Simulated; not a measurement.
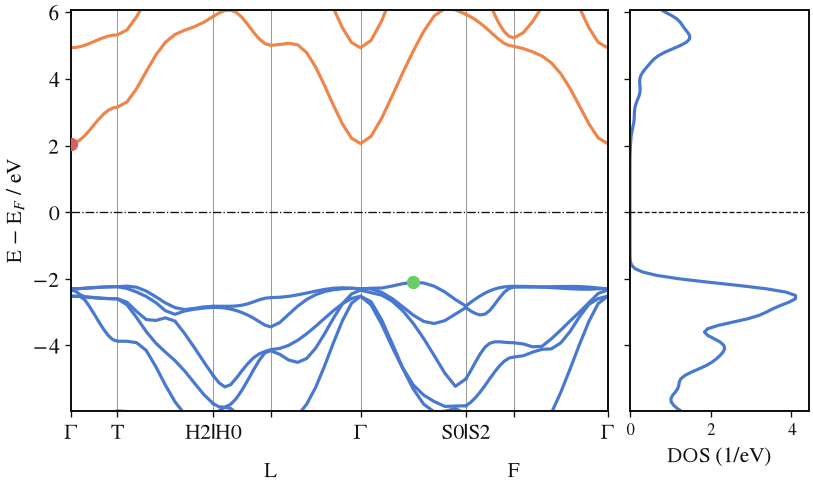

What does this figure show?

Band structure and density of states of LiGaO2, space group R-3m, 4 atoms in the primitive cell, relaxed with r2SCAN (a = 2.908 Å, c = 14.407 Å (hexagonal axes)). PBE, built-in PAW set, no spin polarisation, no spin-orbit coupling, 10×10×10 k mesh, 420 eV cutoff. Energies are counted from the Fermi level. The DOS curve is built from the levels of the k mesh with Gaussians 0.55 eV wide, which also blur the band edges; ripples of that width can come from the mesh.

The bands leave a gap. The gap along this path is 4.17 eV and indirect, from the valence-band top between Γ and S0 to the conduction-band bottom at Γ; the smallest direct gap is 4.36 eV, at Γ. The direct gaps are 5.39 eV at T, 7.57 eV at L and 4.36 eV at Γ. Within the window shown, the tallest peak of the filled states lies 0.5 eV under the valence-band top, at about 4.1 states per eV and cell.

LDA, GGA and most meta-GGA functionals understate gaps. The cell is at 8 GPa in this functional. The cell was built by a generator and needn't be a form met in nature. In reduced coordinates of the cell that was run, L is (0.5, 0, 0) and F is (0.5, 0.5, 0).

The PBE band structure behind this (4 atoms in its input) needed 5.5 s of wall time on 2 threads of Arm Neoverse N1. The command was `dft run input.yaml --threads 2 --pin off --max-ram 2211MiB --backend cpu --events-out ev --progress --plain --runs-dir out`. The host was shared with other jobs. The program was a development build.
